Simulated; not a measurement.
Consider Ir.

The calculation's input:

```
crystal:
  lattice:
    - [-1.5131230672, 1.5131230672, 1.5131230672]
    - [1.5131230672, -1.5131230672, 1.5131230672]
    - [1.5131230672, 1.5131230672, -1.5131230672]
  atoms:
    - { symbol: Ir, position: [0.0, 0.0, 0.0] }
hamiltonian:
  xc: pbe
  pseudopotentials:
    kind: paw
    paw:
      Ir: "pseudopotentials/Ir.paw"
basis:
  ecutwfc: 420
  fft_grid_basis: typed
kpoints:
  mp_grid: { grid: [16, 16, 16], shift: [0, 0, 0] }
magnetization:
  spin_polarized: false
scf:
  occupations: { method: fermi_dirac, width: 0.1 }
  lower_state_search: "off"
output:
  stress: true
  write_density: true
  write_potential: true
  elf: true
  volumetric_format: npy
```

Run with:

```sh
dft run input.yaml --threads 1 --pin off --max-ram 3584MiB --backend cpu --events-out ev --progress --plain --runs-dir out
```

Below, planes, directions and counts refer to the conventional cell (a = 3.03 Å, b = 3.03 Å, c = 3.03 Å, α = 90.00°, β = 90.00°, γ = 90.00°).

Space group Im-3m; set up as Ir, bcc; a generated structure, not necessarily the stable one; changed on purpose from its base cell (volume × 0.92); computed pressure about 32 GPa in this cell; computed without spin polarisation.

These are results of DFT, PBE, plane waves (420 eV) with PAW, scalar-relativistic, not measurements.

**What will maps of the valence pseudo-density and electron localisation function show?**

Ir–Ir (2.62 Å): the density is about 0.51 e/Å³ at the midpoint; the ELF is about 0.35 at the midpoint.

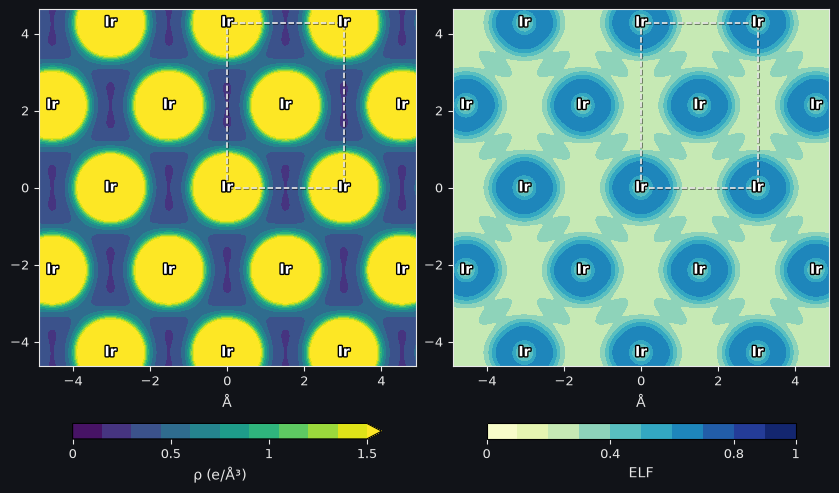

Computed valence pseudo-density and electron localisation function on the (011̄) plane of the conventional cell, in this order. 

The PBE equation of state behind this took 3.2 s (wall time) on one thread of Intel Xeon Platinum 8259CL (Skylake/Cascade Lake). The host was shared, so the time is rough. The program was a development build.
